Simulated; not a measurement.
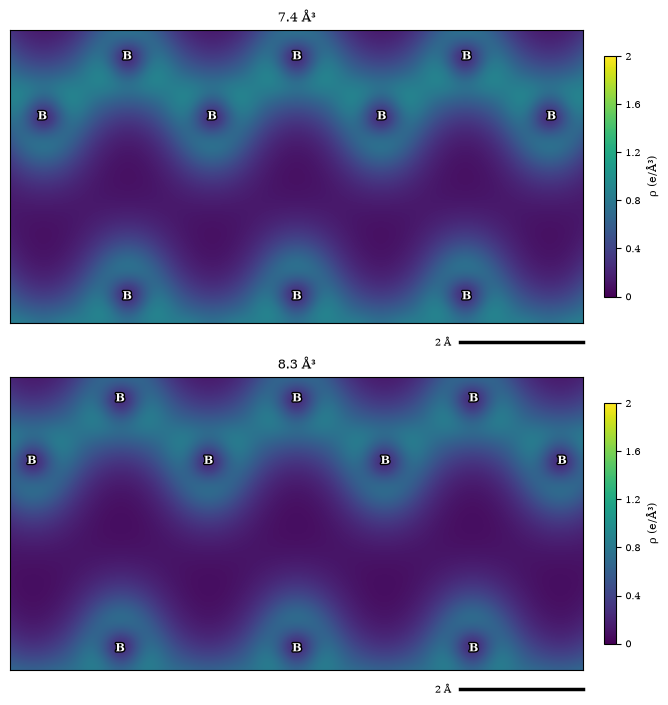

B. The valence electron density of cells scaled evenly to different volumes (given per atom above each panel), on the (011̄) plane of each (indices in the axes of the cell below), at one length scale and on one colour scale.

A generated structure, not necessarily the stable one.

Level of theory: DFT, LDA (PW92), plane waves (420 eV) with PAW, scalar-relativistic.

The density is the valence pseudo-density of a PAW calculation; it isn't the true density close to the nuclei.

The largest cell:

```
B
1.0
     0.00000    2.02780    2.02780
     2.02780    0.00000    2.02780
     2.02780    2.02780    0.00000
B
2
Direct
  0.12500 0.12500 0.12500
  0.87500 0.87500 0.87500
```

| volume (Å³/atom) | B–B contact in the plane (Å) | ρ at its midpoint (e/Å³) | pressure (GPa) | 
| --- | --- | --- | --- |
| 7.38 | 1.686 | 0.855 | 18.3 | 
| 7.70 | 1.710 | ? | ? | 
| 8.34 | 1.756 | 0.767 | −7.0 | 

### Estimate the missing row, and compare with the calculation.

Over the known rows ln ρ falls by 1.55 per Å of B–B distance (the line through the two), which gives 0.824 e/Å³ at 1.710 Å; the calculation gives 0.823 e/Å³. For the pressure, a straight line in volume between the neighbouring rows gives 9.9 GPa; the calculation gives 8.3, lower because pressure rises ever faster on compression.

Run times: 3 timed runs behind this (inputs of 2 atoms) took 0.57 to 0.6 s of wall time each, on 2 threads (processor not recorded). The program was a development build.
